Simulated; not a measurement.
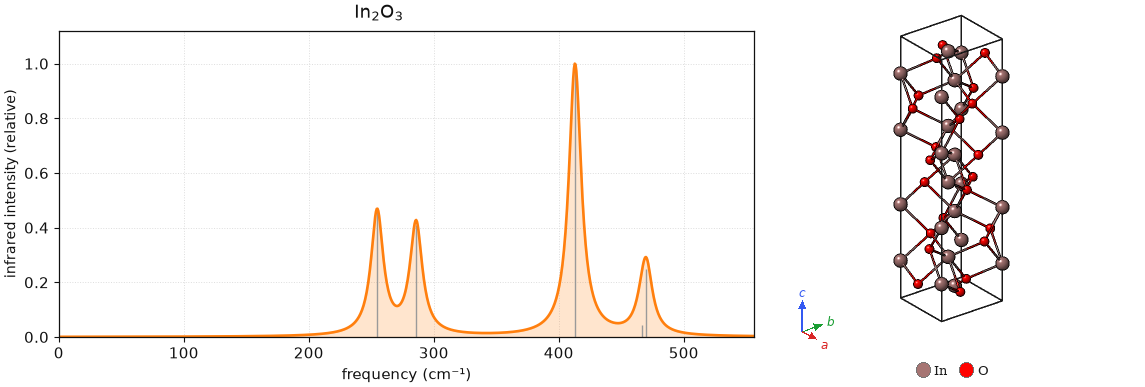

How it was computed, with an electronic-structure code: perturbation theory at the zone centre of a relaxed insulator, optical modes (intensities summed over a level), dielectric tensors and Born charges, a negative frequency is imaginary, spin-unpolarised plane waves. Level: PBEsol.

periodic directions 3; potentials PAW; wave cutoff 420 eV; k mesh 6×6×6.

Starting cell:
```yaml
crystal:
  lattice:
    - [2.75625, 1.59132, 4.84551]
    - [-2.75625, 1.59132, 4.84551]
    - [0.00000, -3.18264, 4.84551]
  atoms:
    - { symbol: In, position: [0.85745, 0.85745, 0.85745] }
    - { symbol: In, position: [0.35745, 0.35745, 0.35745] }
    - { symbol: In, position: [0.14255, 0.14255, 0.14255] }
    - { symbol: In, position: [0.64255, 0.64255, 0.64255] }
    - { symbol: O, position: [0.45413, 0.04587, 0.75000] }
    - { symbol: O, position: [0.04587, 0.75000, 0.45413] }
    - { symbol: O, position: [0.54587, 0.95413, 0.25000] }
    - { symbol: O, position: [0.25000, 0.54587, 0.95413] }
    - { symbol: O, position: [0.95413, 0.25000, 0.54587] }
    - { symbol: O, position: [0.75000, 0.45413, 0.04587] }
```

Infrared spectrum of the zone-centre phonons for In₂O₃, space group R-3c (No. 167) (cell built by us, not taken from a database). Lines are broadened by Lorentzians of 12 cm⁻¹ full width; the spectrum is scaled to its strongest line. These are zero-field (TO) frequencies; inactive modes don't show. The conventional cell is drawn beside the plot.

The strongest infrared line is at 413.0 cm⁻¹, followed by 254.7 (46 % of it), 285.9 (41 % of it) and 470.0 (25 % of it).

Caveats: response not fully shown to be converged on the k mesh.

Run time: the PBEsol phonon run behind this needed 5.3 min of wall time on 4 threads of Arm Neoverse V2, with a peak memory of 3.4 GiB. Command: `dft run input.yaml --threads 4 --pin off --max-ram 7372MiB --backend cpu --events-out ev --progress --plain --runs-dir out`. The host was shared, so the time is rough. The program was a development build.
